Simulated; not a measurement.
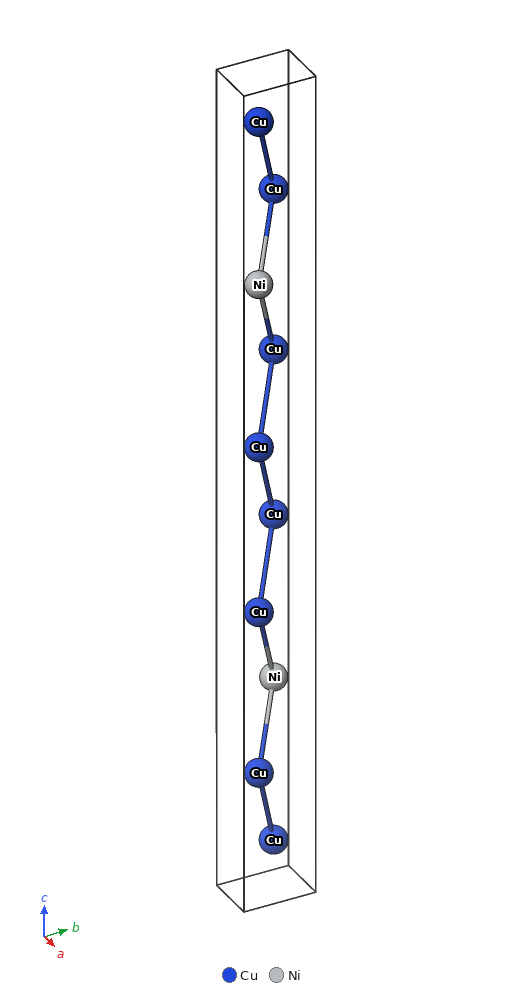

Shown here is a ball-and-stick view of the crystal, taken slightly off an axis. Atoms at the boundary of the conventional unit cell (the box) are drawn once for each face, edge or corner they touch. Cell: a = 2.54 Å, b = 2.54 Å, c = 20.97 Å, α = 90.00°, β = 90.00°, γ = 120.00°.

The initial geometry was a structure type filled with these elements by a generator (whether the compound takes this form wasn't checked). Earlier steps of the study may have refined or changed the cell and positions. It went into a calculation with the program.

Question: Summary of the structure:

Answer: It has the composition Cu$_{4}$Ni. The structure has P6_3/mmc (No. 194) symmetry and a primitive hexagonal lattice. Atoms per cell: 10 (8 Cu, 2 Ni). About every Ni there are six Cu and six Ni in an anticuboctahedral arrangement (about 2.5 Å to Cu, 2.5 Å to Ni). Cu takes two kinds of site: 4f with twelve Cu in an anticuboctahedral arrangement at about 2.5 Å; 4f with nine Cu and three Ni in an anticuboctahedral arrangement (about 2.6 Å to Cu, 2.5 Å to Ni). The bonds build a three-dimensional framework.

The numbers come from DFT PBE, scalar-relativistic, plane waves, PAW, using a cutoff energy of 420 eV, k-points on an 18×18×2 grid, Gaussian smearing of 0.1 eV, no spin polarisation (a spin-restricted run, not always the ground state).

Question: Does it come out as a metal, or with a gap?

Answer: No gap: in this calculation bands cross the Fermi level.

Question: What does a Bader analysis give?

Answer: Cu +0.01 e; Ni -0.05 e.

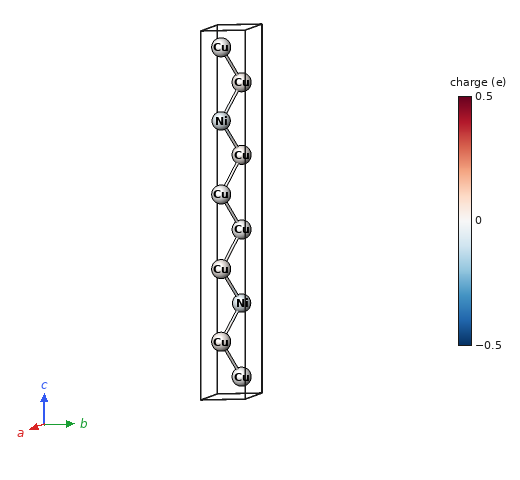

The atoms coloured by those charges. The run's cell of 10 atoms is drawn.

Question: Are forces and stress small enough to call this relaxed?

Answer: Yes. All forces vanish to within 0.01 eV/Å. The pressure is 0.0 GPa, close to zero.

Timing: the PBE single point behind this (10 atoms in its input) needed 2.4 min (wall time) on one thread of Intel Xeon 6975P-C (Granite Rapids), with a peak memory of 1.3 GiB. Launch command: `dft run input.yaml --threads 1 --pin off --max-ram 2560MiB --backend cpu --events-out ev --progress --plain --runs-dir out`. The host was shared, and the program was a development build.
